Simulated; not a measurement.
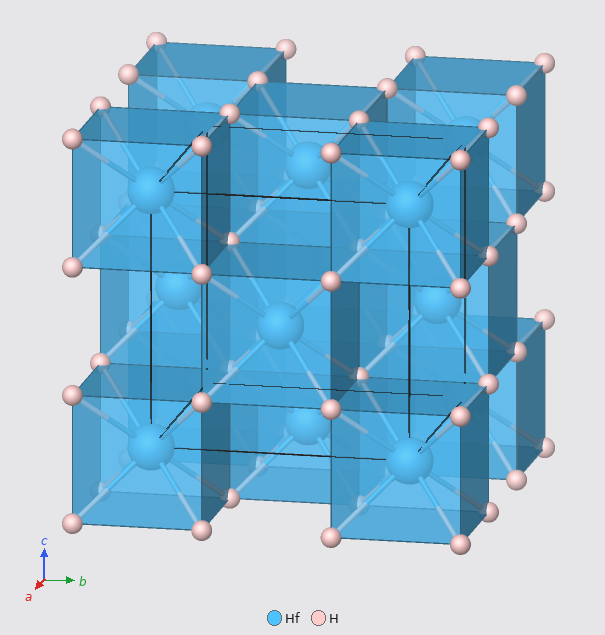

An orthographic polyhedral view of the structure, slightly off an axis. Lines trace the edges of the conventional unit cell. Some atoms of the next cells are drawn as well. Cell: a = 4.88 Å, b = 4.88 Å, c = 4.88 Å, α = 90.00°, β = 90.00°, γ = 90.00°.

The geometry is that of a generated cell, made by putting these elements into a known structure type (the compound may or may not exist in this form), without relaxation. It went into a calculation with the program.

### What can be read from this drawing?

Chemical formula HfH₂. The structure has Fm-3m (No. 225) symmetry and a face-centred cubic lattice. Type of structure: fluorite (CaF₂ type). Content of the cell: 4 Hf, 8 H (Z = 4). The polyhedra are HfH8 cubes; they share edges. Each Hf has eight H in a cubic arrangement at about 2.1 Å. H sits among four Hf in a tetrahedral arrangement at about 2.1 Å. Some metal-metal contacts may not be counted.

Level of theory and settings: DFT, PAW plane waves, r2SCAN, spin-orbit, an energy cutoff of 500 eV, k-points about 0.20 Å⁻¹ apart, Fermi-Dirac smearing of 0.1 eV, no moments seeded, so the run stays non-magnetic, spinor wavefunctions.

### How large a gap does the method give, if there is one?

No gap: in this calculation bands cross the Fermi level.

### State the Bader charges by element.

Hf +1.66 e; H -0.83 e.

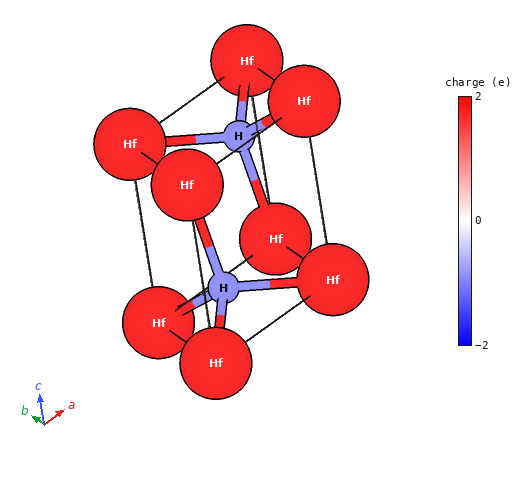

The atoms coloured by those charges. The run's cell of 3 atoms is drawn, so axes and origin can differ from the first picture.

### Can this geometry be taken as optimised?

No. All forces vanish to within 0.01 eV/Å. The pressure is -13.9 GPa, so the cell would contract.

Run time: the run behind this (3 atoms in its input) took 25 s (wall time) on 2 threads (processor not recorded). The program was a development build.
